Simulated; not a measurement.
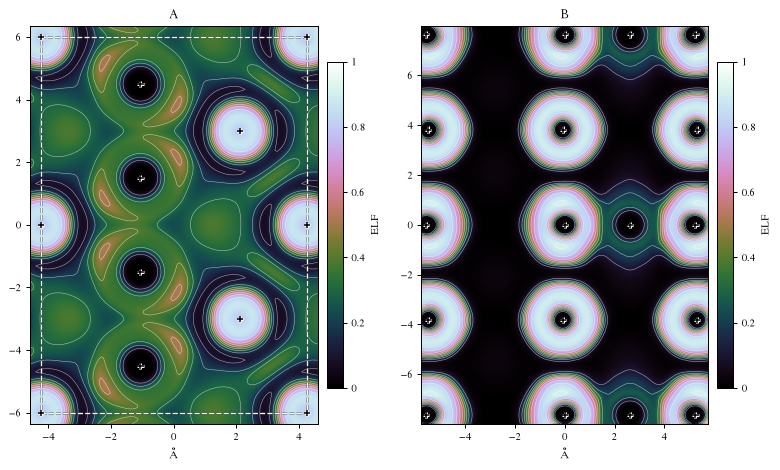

The electron localisation function of 2 systems, each on a plane through atoms (crosses mark nuclei in the plane).

Computed with DFT, PAW plane waves, PBEsol.

System 1: LuSb$_{2}$, the (011) plane of the conventional cell. Space group Fd-3m; built by placing these elements on a known structure type; computed pressure about 5 GPa in this cell.

```
Lu Sb
1.0
     8.49498    0.00000    0.00000
     0.00000    8.49498    0.00000
     0.00000    0.00000    8.49498
Lu Sb
8 16
Cartesian
  4.2475 0.0000 0.0000
  0.0000 4.2475 0.0000
  0.0000 0.0000 4.2475
  4.2475 4.2475 4.2475
  6.3712 2.1237 2.1237
  2.1237 6.3712 2.1237
  2.1237 2.1237 6.3712
  6.3712 6.3712 6.3712
  1.0619 1.0619 1.0619
  5.3094 5.3094 1.0619
  5.3094 1.0619 5.3094
  1.0619 5.3094 5.3094
  1.0619 3.1856 3.1856
  5.3094 7.4331 3.1856
  5.3094 3.1856 7.4331
  1.0619 7.4331 7.4331
  3.1856 3.1856 1.0619
  7.4331 7.4331 1.0619
  7.4331 3.1856 5.3094
  3.1856 7.4331 5.3094
  3.1856 1.0619 3.1856
  7.4331 5.3094 3.1856
  7.4331 1.0619 7.4331
  3.1856 5.3094 7.4331
```

System 2: Cs$_{2}$SnBr$_{6}$, the (101) plane of the conventional cell. Space group Fm-3m; built by placing these elements on a known structure type.

```cif
data_structure
_symmetry_space_group_name_H-M 'P 1'
_symmetry_Int_Tables_number 1
_cell_length_a 10.8058
_cell_length_b 10.8058
_cell_length_c 10.8058
_cell_angle_alpha 90.000
_cell_angle_beta 90.000
_cell_angle_gamma 90.000
_cell_volume 1261.74
loop_
_atom_site_label
_atom_site_type_symbol
_atom_site_fract_x
_atom_site_fract_y
_atom_site_fract_z
_atom_site_occupancy
Br1 Br 0.25725 0.00000 0.00000 1
Br2 Br 0.75725 0.50000 0.00000 1
Br3 Br 0.75725 0.00000 0.50000 1
Br4 Br 0.25725 0.50000 0.50000 1
Br5 Br 0.00000 0.25725 0.00000 1
Br6 Br 0.50000 0.75725 0.00000 1
Br7 Br 0.50000 0.25725 0.50000 1
Br8 Br 0.00000 0.75725 0.50000 1
Br9 Br 0.74275 0.00000 0.00000 1
Br10 Br 0.24275 0.50000 0.00000 1
Br11 Br 0.24275 0.00000 0.50000 1
Br12 Br 0.74275 0.50000 0.50000 1
Br13 Br 0.50000 0.24275 0.00000 1
Br14 Br 0.00000 0.74275 0.00000 1
Br15 Br 0.00000 0.24275 0.50000 1
Br16 Br 0.50000 0.74275 0.50000 1
Br17 Br 0.00000 0.00000 0.25725 1
Br18 Br 0.50000 0.50000 0.25725 1
Br19 Br 0.50000 0.00000 0.75725 1
Br20 Br 0.00000 0.50000 0.75725 1
Br21 Br 0.50000 0.00000 0.24275 1
Br22 Br 0.00000 0.50000 0.24275 1
Br23 Br 0.00000 0.00000 0.74275 1
Br24 Br 0.50000 0.50000 0.74275 1
Sn1 Sn 0.50000 0.00000 0.00000 1
Sn2 Sn 0.00000 0.50000 0.00000 1
Sn3 Sn 0.00000 0.00000 0.50000 1
Sn4 Sn 0.50000 0.50000 0.50000 1
Cs1 Cs 0.25000 0.25000 0.25000 1
Cs2 Cs 0.75000 0.75000 0.25000 1
Cs3 Cs 0.75000 0.25000 0.75000 1
Cs4 Cs 0.25000 0.75000 0.75000 1
Cs5 Cs 0.75000 0.25000 0.25000 1
Cs6 Cs 0.25000 0.75000 0.25000 1
Cs7 Cs 0.25000 0.25000 0.75000 1
Cs8 Cs 0.75000 0.75000 0.75000 1
```

Question: Which map belongs to which system?

Answer: Panel A is system 1, LuSb$_{2}$: the plane holds Lu and Sb. Sb–Sb (3.00 Å): the ELF is about 0.40 at the midpoint. Panel B is system 2, Cs$_{2}$SnBr$_{6}$: the plane holds Br, Sn and Cs. Sn–Br (2.62 Å): the ELF is about 0.55 at the midpoint.

Of two timed runs behind this (inputs of 6 to 9 atoms), the shorter took 21 s of wall time and the longer 48 s, on 2 threads of Arm Neoverse V1. Launch command: `dft run input.yaml --threads 2 --pin off --max-ram 2560MiB --backend cpu --events-out ev --progress --plain --runs-dir out`. The hosts were shared, and the program was a development build.
